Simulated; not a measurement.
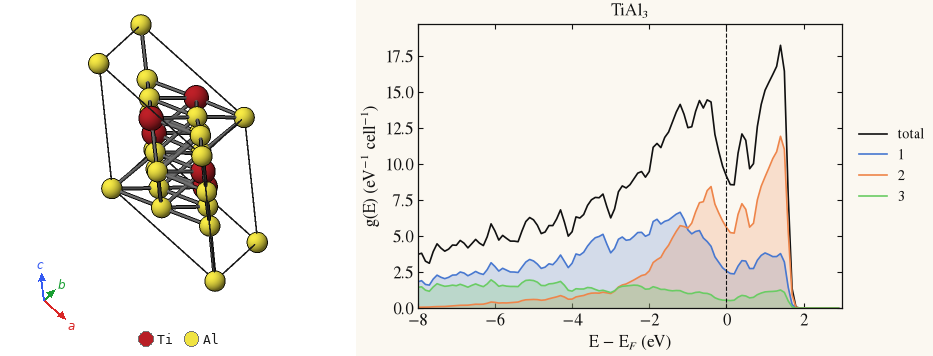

Density of states, beside the structure. Energies are counted from the Fermi level. The partial curves are projected on Löwdin-orthogonalised atomic shells.

Structure: TiAl₃, space group P1 (No. 1), 20 atoms in the cell.

Method: DFT PBE, scalar-relativistic, plane waves, PAW, no spin polarisation, 5×6×6 k mesh, 420 eV cutoff, Gaussian smearing of 0.1 eV.

**Assign each number in the legend. The candidates: Al 3p, Al 3s, Ti 3d.**

1 is Al 3p; 2 is Ti 3d; 3 is Al 3s.

**What is the density of states at the Fermi level?**

It is a metal. The density of states at the Fermi level is about 9.4 per eV and cell (mean within 0.25 eV), or 0.47 per atom.

Timing: the PBE single point behind this (20 atoms in its input) took 70 s of wall time on 4 threads of Arm Neoverse V2, with a peak memory of 1.6 GiB. The host was shared, and the program was a development build.
